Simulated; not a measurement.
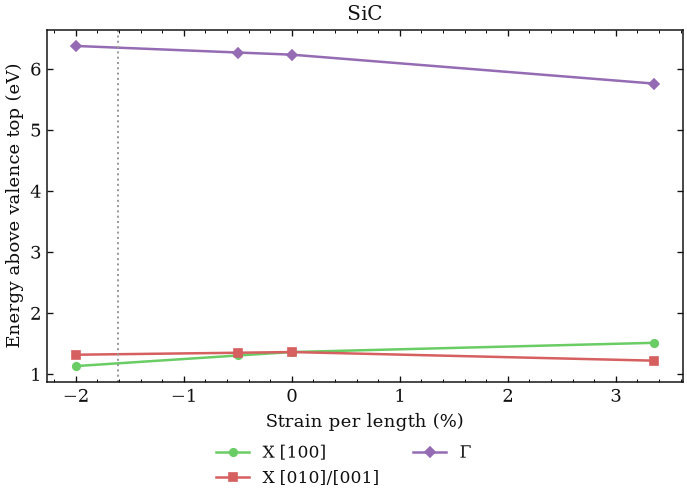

Lowest conduction level at each named k point, counted from the valence-band top at Γ. One run is left out (dotted line).

System: zincblende SiC, space group F-43m, 2 atoms in the primitive cell, relaxed with r2SCAN; unstrained, cubic a = 4.356 Å. The cell is strained along x with the other two lengths held; symmetry fixes the atoms. Points keep the names of the unstrained cell; those that the strain makes unlike carry their directions on the cubic axes x, y, z. Level of theory: PBE, built-in PAW set, no spin polarisation, no spin-orbit coupling, 10×10×10 k mesh, 420 eV cutoff, Fermi-Dirac smearing of 0.02 eV.

| strain | X [100] (eV) | X [010]/[001] (eV) | Γ (eV) |
| --- | --- | --- | --- |
| −2 % | 1.13 | 1.31 | 6.37 |
| −0.5 % | 1.30 | 1.35 | 6.26 |
| 0 % | 1.36 | 1.36 | 6.23 |
| +3.35 % | 1.51 | 1.22 | 5.76 |

What does the missing run, at −1.61 %, give?

Fits through the other points give 1.18 eV at X [100], 1.33 eV at X [010]/[001] and 6.35 eV at Γ (parabolas). The run itself gives 1.17, 1.32 and 6.34 eV, within 0.01 eV of the estimates.

How does the strain split the X points of the conduction band?

Unstrained, the X points are equivalent. At +3.35 % the lowest conduction level is 1.22 eV at X [010]/[001] and 1.51 eV at X [100] above the valence top, a splitting of 0.29 eV, or 87 meV for each 1 % of strain on average.

The strain splits the threefold valence top at Γ, and levels count from its highest part. LDA, GGA and most meta-GGA functionals understate gaps. The cell was built by a generator and needn't be a form met in nature.

Timing: 5 timed runs behind this (PBE single point; inputs of 2 atoms) took 0.85 to 1.5 s of wall time each (median 1.1 s), on 2 to 4 threads of Arm Neoverse V1 (where recorded). Launch command of the longest: `dft run input.yaml --threads 2 --pin off --max-ram 2211MiB --backend cpu --events-out ev --progress --plain --runs-dir out`. Some hosts were shared, so the times are rough. The program was a development build.
